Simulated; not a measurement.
# How the conductance of TaN/GaN/Mo changes with thickness, part 2 of 6

How fast does the current through TaN/GaN/Mo fall with each added layer? The lower electrode is TaN rock salt(001), the upper one Mo bcc(001); the barrier is GaN rock salt(001) (non-polar). In the first transport cell, after relaxation, the nearest pair of electrode and barrier is N–Ga at 2.14 Å, along the normal, at the lower face and Mo–N at 2.10 Å, along the normal, at the upper one. All share a net of side 3.125 Å, which strains the lower electrode by +0.0 %, the upper one by -0.8 % and the barrier by +3.5 %, against typed lattice constants near PBE's. The first steps treat the bulk electrodes alone.

PBE DFT, plane waves, PAW files (the session's first sound run).

So far. Step 2 (Layer spacing of the electrode, 4 atoms, electrode TaN …): Little changed from the start: no atom moved by 0.005 Å and no cell edge by 0.1 %.

### Step 4. Relaxing the interfaces

System of this step: TaN/GaN/Mo. The cell holds 20 atoms: 8 N, 4 Ta, 4 Ga and 4 Mo. Cell: a = 3.125 Å, b = 3.125 Å, c = 38.390 Å, α = 90.0°, β = 90.0°, γ = 90.0°. Vacuum lies along c.

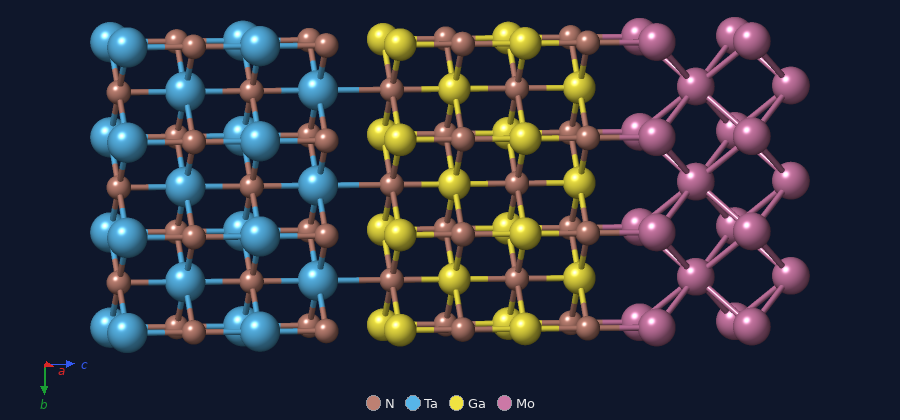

The cell of this step (nitrogen pink, tantalum blue, gallium yellow, molybdenum pink). 1×3×1 cells are drawn. Some periodic images of atoms are drawn too.

The starting distances are typed guesses, too rough for a quantity that is exponential in distance. A short slab in vacuum serves: only the barrier and the layers next to it are taken over, and later cells can add or drop layers in the barrier's middle. The dipole correction removes the field that unlike faces would set up across the vacuum.

Contents of input.yaml:

```yaml
crystal:
  lattice:
    - [3.125, 0.0, 0.0]
    - [0.0, 3.125, 0.0]
    - [0.0, 0.0, 38.3899734969]
  atoms:
    - { symbol: "N", position: [0.5, 0.5, 0.2083877448] }
    - { symbol: Ta, position: [0.0, 0.0, 0.2083877448] }
    - { symbol: "N", position: [0.0, 0.0, 0.265960171] }
    - { symbol: Ta, position: [0.5, 0.5, 0.265960171] }
    - { symbol: "N", position: [0.5, 0.5, 0.3235325972] }
    - { symbol: Ta, position: [0.0, 0.0, 0.3235325972] }
    - { symbol: "N", position: [0.0, 0.0, 0.3811050234] }
    - { symbol: Ta, position: [0.5, 0.5, 0.3811050234] }
    - { symbol: "N", position: [0.5, 0.5, 0.4451842549] }
    - { symbol: Ga, position: [0.0, 0.0, 0.4451842549] }
    - { symbol: "N", position: [0.0, 0.0, 0.4994355015] }
    - { symbol: Ga, position: [0.5, 0.5, 0.4994355015] }
    - { symbol: "N", position: [0.5, 0.5, 0.553686748] }
    - { symbol: Ga, position: [0.0, 0.0, 0.553686748] }
    - { symbol: "N", position: [0.0, 0.0, 0.6079379945] }
    - { symbol: Ga, position: [0.5, 0.5, 0.6079379945] }
    - { symbol: Mo, position: [0.0, 0.0, 0.6678494711] }
    - { symbol: Mo, position: [0.5, 0.5, 0.7091037325] }
    - { symbol: Mo, position: [0.0, 0.0, 0.7503579938] }
    - { symbol: Mo, position: [0.5, 0.5, 0.7916122552] }
kpoints:
  mp_grid: { grid: [8, 8, 1] }
scf:
  occupations: { method: fermi_dirac, width: 0.1 }
  max_iter: 150
hamiltonian:
  xc: pbe
efield:
  axis: 3
  dipole_correction: true
relax:
  f_tol: 0.04
  max_steps: 60
output:
  forces: true
```

Run with:

```sh
$ dft run input.yaml --threads 4 --pin off --max-ram 10240MiB --backend cpu --events-out ev --progress --plain --runs-dir out
```

Numbers of over 12 decimals in the logs are rounded to 6 here.

Log:

```text
[...]
Crystal: 20 atoms, lattice volume = 374.902 Å³
Basis set: ecut = 420 eV, 7393 PW (Γ), exchange–correlation on 48×48×540 points (8 copies of the dense FFT grid, shifted against one another)
Bands: 120, of which v1, the nominal top of the filled ones, is band 100 counted from 1 (99 counted from 0)
Symmetry: 8 space group operations
[...]
k-points: 15 of 64
[...]
SCF iter   1: F=—  HF=-77759.226750 eV  |F-HF|=—  |Δ(HF+E_count)|=         —  Δρ=9.76e-3  dr2=7.75e0  ethr=1.77e-3  p=-0.026 e·Å  D=-1.26e-2 V/Å  ΔV_dip=0.48 eV  dr2_dipole=1.73e0  V_vac-E_F(+/−)=4.06/3.58 eV  ⟨swp⟩=7.3  Hψ=8187  notcnv=0
efield: sawtooth ramp at fractional position 0.9500 (placed from the atoms, in the widest stretch of the axis that holds none; the zero of the levels goes with the place), width 0.1000; the density the first Hamiltonian is built on has a dipole p = -0.026 e·Å; the dipole correction subtracts the counter field D = -1.26e-2 V/Å, which shifts the + side's vacuum level by +0.48 eV against the − side's; the planar-averaged density in the ramp window peaks in size at 9.8e-5 e/Å³
[...]
SCF iter   2: F=—  HF=-77759.064940 eV  |F-HF|=—  |Δ(HF+E_count)|=   1.62e-1  Δρ=4.30e-3  dr2=4.33e-1  ethr=1.77e-3  p=-0.016 e·Å  D=-7.59e-3 V/Å  ΔV_dip=0.29 eV  dr2_dipole=4.26e-1  V_vac-E_F(+/−)=3.91/3.62 eV  ⟨swp⟩=2.1  Hψ=2293  notcnv=0
[...]
SCF iter   6: F=-77759.056544 eV  HF=-77759.056563 eV  |F-HF|=1.87e-5  |Δ(HF+E_count)|=   2.04e-5  Δρ=4.94e-5  dr2=2.36e-5  ethr=2.00e-8  p=-0.011 e·Å  D=-5.35e-3 V/Å  ΔV_dip=0.21 eV  dr2_dipole=1.08e-7  V_vac-E_F(+/−)=3.88/3.67 eV  ⟨swp⟩=4.2  Hψ=8102  notcnv=0
WARN: efield: at this solve's end the planar-averaged density reaches 3.29e-5 e/Å³ inside the ramp window [0.9240, 0.0760] (bound 1e-5 e/Å³), and -1.38e-5 e/Å³ on another of its planes; by the running means of the window's planes the mean density over a ramp is at most 3.05e-5 e/Å³, which is held to the bound (the quickstart, § The vacuum guard, A window that rings); the window's nearer edge stands 5.08 Å from this s [...]
SCF 1 converged in 6 iterations: F = -77759.056544 eV  dr2 = 2.36e-5
[...]
relax step   1: F+E_penalty+E_count = -77759.05654419 eV  Δ(F+E_penalty+E_count) = +0.000e0 eV  max|allowed force component| = 2.063e0 eV/Å  Δτ_max = 0.0000 Å  (6 SCF iters, dr2 threshold 4.00e-5 eV, accepted)
[...]
SCF iter   1: F=—  HF=-77760.055436 eV  |F-HF|=—  |Δ(HF+E_count)|=         —  Δρ=1.28e-2  dr2=1.27e0  ethr=6.60e-4  p=-0.011 e·Å  D=-5.35e-3 V/Å  ΔV_dip=0.21 eV  dr2_dipole=2.02e-2  V_vac-E_F(+/−)=3.96/3.75 eV  ⟨swp⟩=1.4  Hψ=6631  notcnv=0  defer=1
efield: sawtooth ramp at fractional position 0.9500 (handed on by an earlier solve), width 0.1000; the density the first Hamiltonian is built on has a dipole p = -0.011 e·Å; the dipole correction subtracts the counter field D = -5.35e-3 V/Å, which shifts the + side's vacuum level by +0.21 eV against the − side's; the planar-averaged density in the ramp window peaks in size at 3.4e-5 e/Å³
[...]
SCF iter   2: F=—  HF=-77759.996496 eV  |F-HF|=—  |Δ(HF+E_count)|=   5.89e-2  Δρ=6.83e-3  dr2=4.53e-1  ethr=6.33e-4  p=-0.035 e·Å  D=-1.70e-2 V/Å  ΔV_dip=0.65 eV  dr2_dipole=4.32e-2  V_vac-E_F(+/−)=3.74/3.08 eV  ⟨swp⟩=3.2  Hψ=3152  notcnv=0  defer=1
[...]
SCF iter   7: F=-77759.940235 eV  HF=-77759.940240 eV  |F-HF|=5.54e-6  |Δ(HF+E_count)|=   6.71e-6  Δρ=3.05e-5  dr2=9.62e-6  ethr=4.51e-8  p=-0.046 e·Å  D=-2.22e-2 V/Å  ΔV_dip=0.85 eV  dr2_dipole=9.54e-7  V_vac-E_F(+/−)=3.83/2.98 eV  ⟨swp⟩=4.5  Hψ=5765  notcnv=0
[...]
SCF 2 converged in 7 iterations: F = -77759.940235 eV  dr2 = 9.62e-6
[...]
relax step   2: F+E_penalty+E_count = -77759.94023459 eV  Δ(F+E_penalty+E_count) = -8.837e-1 eV  max|allowed force component| = 9.578e-1 eV/Å  Δτ_max = 0.1947 Å  (7 SCF iters, dr2 threshold 1.00e-4 eV, accepted)
SCF iter   1: F=—  HF=-77760.785395 eV  |F-HF|=—  |Δ(HF+E_count)|=         —  Δρ=2.55e-2  dr2=4.71e1  ethr=3.10e-3  p=-0.046 e·Å  D=-2.22e-2 V/Å  ΔV_dip=0.85 eV  dr2_dipole=4.97e1  V_vac-E_F(+/−)=3.92/3.07 eV  ⟨swp⟩=6.4  Hψ=5367  notcnv=0  defer=3
[...]
SCF iter   7: F=-77760.276394 eV  HF=-77760.276413 eV  |F-HF|=1.90e-5  |Δ(HF+E_count)|=   1.01e-5  Δρ=4.27e-5  dr2=1.95e-5  ethr=2.87e-8  p=-0.021 e·Å  D=-1.01e-2 V/Å  ΔV_dip=0.39 eV  dr2_dipole=6.52e-6  V_vac-E_F(+/−)=3.83/3.44 eV  ⟨swp⟩=3.9  Hψ=7653  notcnv=0
SCF 3 converged in 7 iterations: F = -77760.276394 eV  dr2 = 1.95e-5
relax step   3: F+E_penalty+E_count = -77760.27639369 eV  Δ(F+E_penalty+E_count) = -3.362e-1 eV  max|allowed force component| = 2.351e0 eV/Å  Δτ_max = 0.1952 Å  (7 SCF iters, dr2 threshold 5.73e-5 eV, accepted)
[...]
relax step   4: F+E_penalty+E_count = -77760.49199201 eV  Δ(F+E_penalty+E_count) = -2.156e-1 eV  max|allowed force component| = 4.564e-1 eV/Å  Δτ_max = 0.1357 Å  (6 SCF iters, dr2 threshold 1.00e-4 eV, accepted)
[...]
relax step   5: F+E_penalty+E_count = -77760.52758114 eV  Δ(F+E_penalty+E_count) = -3.559e-2 eV  max|allowed force component| = 2.851e-1 eV/Å  Δτ_max = 0.0864 Å  (6 SCF iters, dr2 threshold 1.30e-5 eV, accepted)
[...]
relax step   6: F+E_penalty+E_count = -77760.53678364 eV  Δ(F+E_penalty+E_count) = -9.203e-3 eV  max|allowed force component| = 9.547e-2 eV/Å  Δτ_max = 0.0388 Å  (6 SCF iters, dr2 threshold 5.08e-6 eV, accepted)
[...]
relax step   7: F+E_penalty+E_count = -77760.53737446 eV  Δ(F+E_penalty+E_count) = -5.908e-4 eV  max|allowed force component| = 1.010e-1 eV/Å  Δτ_max = 0.0139 Å  (7 SCF iters, accepted)
SCF iter   1: F=—  HF=-77760.538114 eV  |F-HF|=—  |Δ(HF+E_count)|=         —  Δρ=5.12e-4  dr2=1.65e-3  ethr=1.19e-5  p=-0.040 e·Å  D=-1.91e-2 V/Å  ΔV_dip=0.73 eV  dr2_dipole=4.11e-4  V_vac-E_F(+/−)=3.82/3.09 eV  ⟨swp⟩=2.0  Hψ=3273  notcnv=0  defer=7
[...]
SCF iter   7: F=-77760.538072 eV  HF=-77760.538072 eV  |F-HF|=1.31e-9  |Δ(HF+E_count)|=   1.73e-8  Δρ=1.09e-6  dr2=6.58e-9  ethr=5.00e-11  p=-0.040 e·Å  D=-1.91e-2 V/Å  ΔV_dip=0.73 eV  dr2_dipole=2.36e-10  V_vac-E_F(+/−)=3.82/3.09 eV  ⟨swp⟩=5.1  Hψ=6434  notcnv=0
SCF 8 converged in 7 iterations: F = -77760.538072 eV  dr2 = 6.58e-9
relax step   8: F+E_penalty+E_count = -77760.53807224 eV  Δ(F+E_penalty+E_count) = -6.978e-4 eV  max|allowed force component| = 9.398e-3 eV/Å  Δτ_max = 0.0067 Å  (7 SCF iters, accepted)
SCF converged after 7 iterations
Free energy (F): -77760.538072 eV
[...]
Internal energy: -77760.268806 eV  (E = F + TS)
E sigma→0 (E₀):  -77760.403439 eV
Entropy (-TS):   -0.269266 eV (-13.463 meV/atom)
Fermi energy:    9.902397 eV
Dipole field:    D = -0.019118 V/Å  (p = -0.039610 e·Å, saw-weighted, corrected)
Work function:   Φ+ = 3.8236 eV   Φ− = 3.0897 eV
Levels:          The Fermi level and band energies are counted from a zero that moves with the ramp; work functions are not
[...]
--- Forces (eV/Å), atoms counted from 1 ---
  atom   1  N      0.00000000     0.00000000     0.00097487
  atom   2  Ta     0.00000000     0.00000000     0.00240396
  atom   3  N     -0.00000000     0.00000000     0.00495828
  atom   4  Ta    -0.00000000     0.00000000    -0.00220032
  atom   5  N     -0.00000000     0.00000000    -0.00085591
  atom   6  Ta     0.00000000     0.00000000    -0.00024024
  atom   7  N      0.00000000     0.00000000    -0.00493928
  atom   8  Ta    -0.00000000     0.00000000    -0.00186290
  atom   9  N      0.00000000     0.00000000     0.00105253
  atom  10  Ga    -0.00000000     0.00000000     0.00288234
  atom  11  N      0.00000000     0.00000000    -0.00641418
  atom  12  Ga    -0.00000000     0.00000000     0.00660910
  atom  13  N      0.00000000     0.00000000     0.00079576
  atom  14  Ga     0.00000000     0.00000000    -0.00466953
  atom  15  N     -0.00000000     0.00000000     0.00939523
  atom  16  Ga     0.00000000     0.00000000    -0.00338924
  atom  17  Mo     0.00000000     0.00000000    -0.00701372
  atom  18  Mo     0.00000000     0.00000000     0.00112601
  atom  19  Mo    -0.00000000     0.00000000     0.00193362
  atom  20  Mo     0.00000000     0.00000000    -0.00061146
  max |Σ_I F_I| component: 6.51e-5 eV/Å
--- Relaxed structure (8 steps of the walk, 8 accepted, 0 SCFs on fresh bases) ---
  F+E_penalty+E_count = -77760.53807224 eV   max|allowed force component| = 9.398e-3 eV/Å
  atoms:
    - { symbol: N, position: [0.5, 0.5, 0.205938] }
    - { symbol: Ta, position: [0, 0.0, 0.215957] }
    - { symbol: N, position: [0, 0.0, 0.272144] }
    - { symbol: Ta, position: [0.5, 0.5, 0.266555] }
    - { symbol: N, position: [0.5, 0.5, 0.324701] }
    - { symbol: Ta, position: [0, 0.0, 0.332785] }
    - { symbol: N, position: [0, 0.0, 0.391059] }
    - { symbol: Ta, position: [0.5, 0.5, 0.384944] }
    - { symbol: N, position: [0.5, 0.5, 0.443147] }
    - { symbol: Ga, position: [0, 0.0, 0.446746] }
    - { symbol: N, position: [0, 0.0, 0.499317] }
    - { symbol: Ga, position: [0.5, 0.5, 0.500371] }
    - { symbol: N, position: [0.5, 0.5, 0.553836] }
    - { symbol: Ga, position: [0, 0.0, 0.554270] }
    - { symbol: N, position: [0, 0.0, 0.606384] }
    - { symbol: Ga, position: [0.5, 0.5, 0.611310] }
    - { symbol: Mo, position: [0, 0.0, 0.660972] }
    - { symbol: Mo, position: [0.5, 0.5, 0.697808] }
    - { symbol: Mo, position: [0, 0.0, 0.742758] }
    - { symbol: Mo, position: [0.5, 0.5, 0.778382] }
```

Run time: 2.3 min. Hardware: 4 threads of Arm Neoverse V1, shared host; peak memory 1.4 GiB.

Step by step:

```csv
step,energy less that of the first step (eV),largest force component (eV/Å)
1,0.0000,2.0634
2,-0.8837,0.9578
3,-1.2198,2.3507
4,-1.4354,0.4564
5,-1.4710,0.2851
6,-1.4802,0.0955
7,-1.4808,0.1010
8,-1.4815,0.0094
```

Forces are held to the 8 operations that the run works with; a distortion that breaks them can't arise in this run.

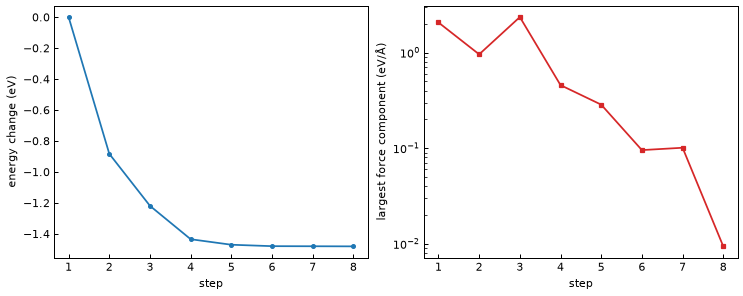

Energy and largest force along the relaxation.

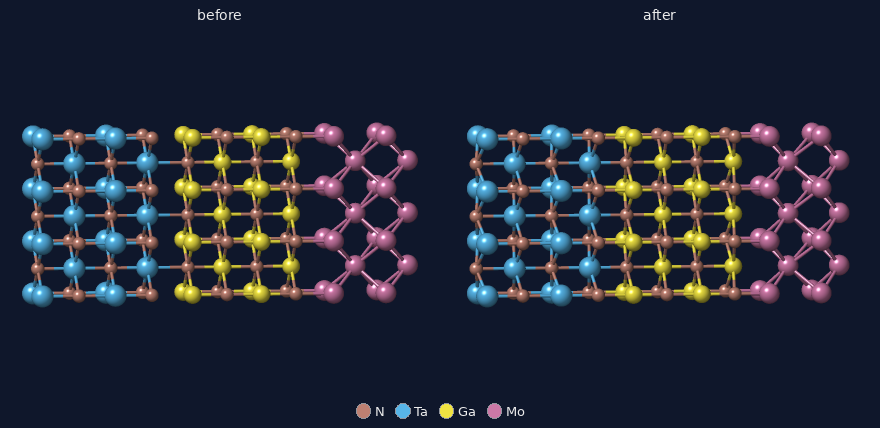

Before and after, at one scale.

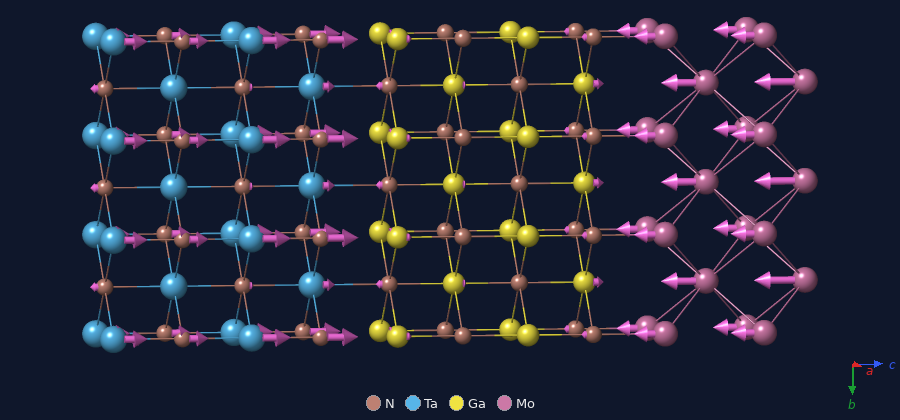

Displacements in the relaxation, exaggerated; the longest in the cell stands for 0.51 Å. 1×3×1 cells are drawn. Some periodic images of atoms are drawn too.

The atoms that moved most (Å):

```csv
atom,dx,dy,dz,length
Mo20,0.000,0.000,-0.508,0.508
Mo18,0.000,0.000,-0.434,0.434
N7,0.000,0.000,0.382,0.382
Ta6,0.000,0.000,0.355,0.355
Mo19,0.000,0.000,-0.292,0.292
Ta2,0.000,0.000,0.291,0.291
Mo17,0.000,0.000,-0.264,0.264
N3,0.000,0.000,0.237,0.237
```

This step gave:

| Property | Result |
| --- | --- |
| free energy | -77760.5381 eV |
| Fermi energy | 9.902 eV |

The largest force component on a free atom ends at 0.0094 eV/Å. At one or more of this run's solves the program warned of density in the dipole ramp over its bound, where dipole, forces and levels can be off.

[end of part 2 of 6]

[Logs are printed without paths, hosts, clocks, repeated set-up lines and the standing remarks that a program may print on its own settings, such as how far it seeks lower states.]

[Hosts, paths, dates, database ids (printed as entryN), source tags and the programs' standing remarks are cut or masked in the printed files.]
